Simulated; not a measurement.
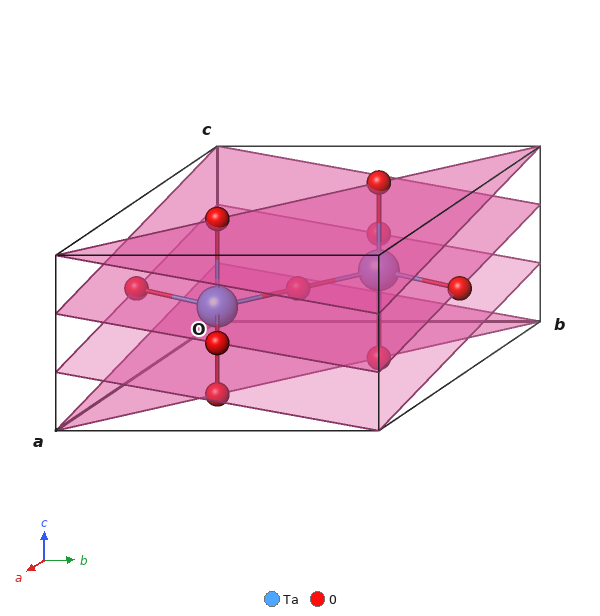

Every member of one family of equally spaced planes, hx + ky + lz = a whole number, that cuts the unit cell is shaded (one member passes through the origin O, touching the cell only at an edge or corner). Crystal: Ta₂O₅, the end point of a relaxation with DFT PBE, scalar-relativistic, plane waves, PAW; the starting structure was generated, so it need not be a known form of this composition. The drawing is computed from the coordinates (standard cell, symmetry found to 0.002 Å).

a = 6.619 Å, b = 6.619 Å, c = 3.901 Å, α = 90.00°, β = 90.00°, γ = 120.00°.

What are the Miller indices?

(1 1 3), in four indices (1 1 −2 3); the opposite sign names the same planes. The member next to the origin meets the axes a at 1, b at 1, c at 1/3.

What is the spacing?

d = 1.210 Å.

Which atoms of the cell lie in these planes (within 0.03 Å)?

4 of the 5 O.

The space group is P6/mmm, No. 191. How many reflections hkl are equivalent to this one (itself included), and does it occur?

12 reflections are equivalent in the Laue class 6/mmm. The space group allows the reflection.

Timing: the PBE cell relaxation behind this (7 atoms in its input) took 21 s (wall time) on one thread of AMD EPYC 7R43 (Zen 3), with a peak memory of 0.52 GiB. Command: `dft run input.yaml --threads 1 --pin off --max-ram 2560MiB --backend cpu --events-out ev --progress --plain --runs-dir out`. The host was shared, and the program was a development build.
